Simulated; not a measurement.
System: Ca₃P₂, space group R32 (No. 155) (cell built by us, not taken from a database).

Input of the run:
```
crystal:
  lattice:
    - [3.5273130442, 2.0364951356, 3.4721166316]
    - [-3.5273130442, 2.0364951356, 3.4721166316]
    - [0.0, -4.0729902712, 3.4721166316]
  atoms:
    - { symbol: Ca, position: [0.2075033527, 0.7924966473, 0.5] }
    - { symbol: Ca, position: [0.5, 0.2075033527, 0.7924966473] }
    - { symbol: Ca, position: [0.7924966473, 0.5, 0.2075033527] }
    - { symbol: P, position: [0.2997336754, 0.2997336754, 0.2997336754] }
    - { symbol: P, position: [0.7002663246, 0.7002663246, 0.7002663246] }
basis:
  ecutwfc: 420
kpoints:
  mp_grid: { grid: [6, 6, 6] }
hamiltonian:
  xc: pbe
scf:
  occupations: { method: fixed }
output:
  forces: true
  stress: true
  eigenvalues: true
  polarization: {}
elastic:
  mode: relaxed_ion
  stencil: two_point
```

Run as:
```bash
dft run input.yaml --threads 1 --pin off --max-ram 2560MiB --backend cpu --events-out ev --progress --plain --runs-dir out
```

Method: proper piezoelectric stress tensor of an insulator from Berry phases at small strains, Voigt columns xx yy zz yz xz xy, Cartesian axes of the cell vectors; plane waves with PAW datasets, Γ-centred k mesh. Level: PBE, no spin polarisation.

- wave cutoff: 420 eV
- k mesh: 6×6×6
- occupations: fixed
- pressure: 0 GPa
- ions: relaxed
- strain amplitude: 0.002

What does the calculation give for the piezoelectric tensor e in Voigt notation?

The largest components, equal in size at 0.405 C/m², are e11, e12 and e26. Five components exceed 1 % of the largest: e11 = 0.405, e12 = −0.405, e14 = 0.164, e25 = −0.164, e26 = −0.405 C/m².

|  | xx | yy | zz | yz | xz | xy |
| --- | --- | --- | --- | --- | --- | --- |
| x | 0.405 | −0.405 | 0.000 | 0.164 | 0.000 | 0.000 |
| y | 0.000 | 0.000 | 0.000 | 0.000 | −0.164 | −0.405 |
| z | 0.000 | 0.000 | 0.000 | 0.000 | 0.000 | 0.000 |

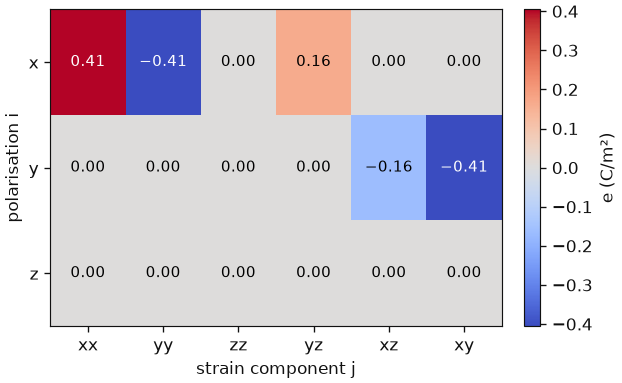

Time and hardware: the PBE elastic-constant run behind this (5 atoms in its input) took 11 min (wall time) on one thread of Arm Neoverse V2, with a peak memory of 0.56 GiB. The host was shared with other jobs. The program was a development build.
